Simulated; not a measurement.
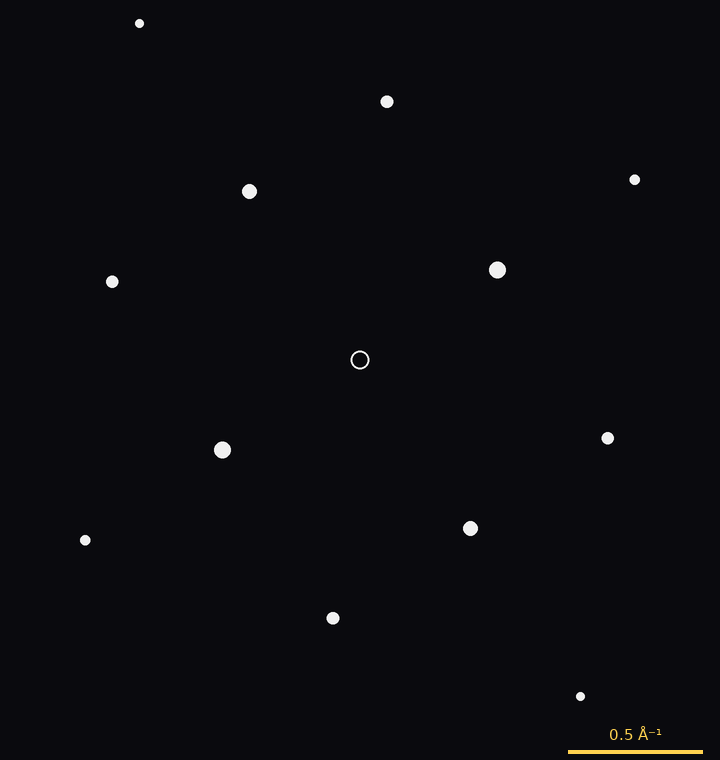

The pattern is a kinematic simulation for 200 kV electrons (no multiple scattering; isotropic B = 0.5 Å²).

Phase: Co, space group Pm-3m (No. 221), a = 2.30 Å. Structure: the end point of a relaxation with DFT, PBEsol, plane waves (420 eV) with PAW, scalar-relativistic; the starting structure was generated, so it need not be a known form of this composition.

```csv
atom,site,symmetry,x,y,z
Co,1a,m-3m,0.0000,0.0000,0.0000
```

Measure the pattern against the scale bar and name the zone.

The spots form a rectangular net whose two shortest vectors correspond to d = 1.62 Å and 1.33 Å, 90.0° apart. They index as 0 -1 1 and -1 1 1, so the zone axis is ±[211] (or an equivalent direction of <211>).

List the strongest reflections.

Strongest reflections with d > 0.80 Å, one of each family (|F|² from tabulated Gaussian fits of the electron scattering factors, times a small damping for the curvature of the Ewald sphere):

| hkl | d (Å) | I (strongest = 100) |
| --- | --- | --- |
| 0 1 -1 | 1.623 | 100 |
| 1 -1 -1 | 1.325 | 63 |
| 1 0 -2 | 1.027 | 32 |
| 0 2 -2 | 0.812 | 14 |

The PBEsol relaxation behind this took 5.8 s on 2 threads of Arm Neoverse V2. The host was shared, so the time is rough. The program was a development build.
